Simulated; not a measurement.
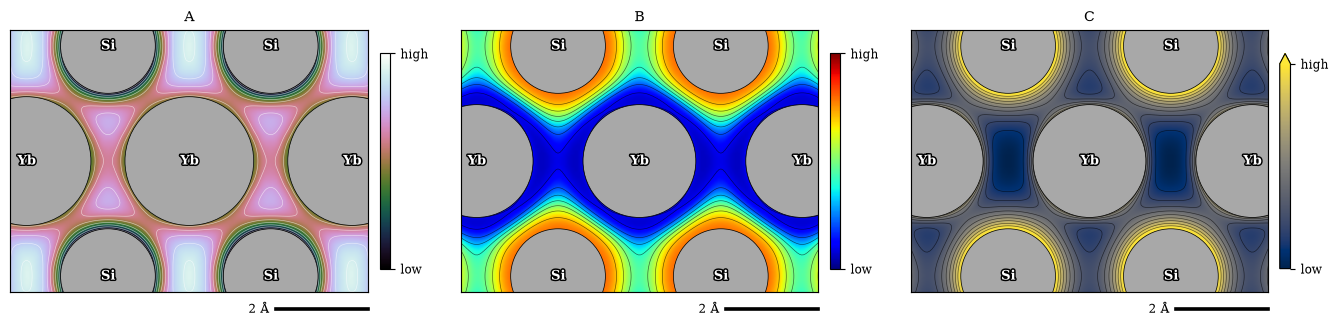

YbSi: 3 fields on the (011̄) plane of the conventional cell, with unlabelled colour scales. Grey discs cover the atomic cores.

Space group Pm-3m; started from the CsCl prototype, which need not be the ambient phase; changed on purpose from its base cell (volume × 1.040); computed pressure about −2 GPa in this cell; computed without spin polarisation; no Hubbard U on the f states and no spin–orbit coupling.

Computed with DFT PBE, scalar-relativistic, plane waves, PAW.

The panels show electron localisation function, electrostatic potential energy of an electron and valence pseudo-density in some order. Assign them.

Answer. Panel A: electrostatic potential energy of an electron (low next to the atoms, rising into the space between them). Panel B: electron localisation function. Panel C: valence pseudo-density. From the grid: Yb–Si (3.07 Å): ρ at the midpoint is about 0.17 e/Å³; the ELF peaks at about 0.80 in the valence shell of Si, 1.0 Å from its nucleus, and drops to about 0.10 between the two atoms.

Run time: the PBE single point behind this (2 atoms in its input) took 2 s (wall time) on 2 threads of Arm Neoverse V1, with a peak memory of 0.34 GiB. The command was `dft run input.yaml --threads 2 --pin off --max-ram 2662MiB --backend cpu --events-out ev --progress --plain --runs-dir out`. The host was shared, and the program was a development build.
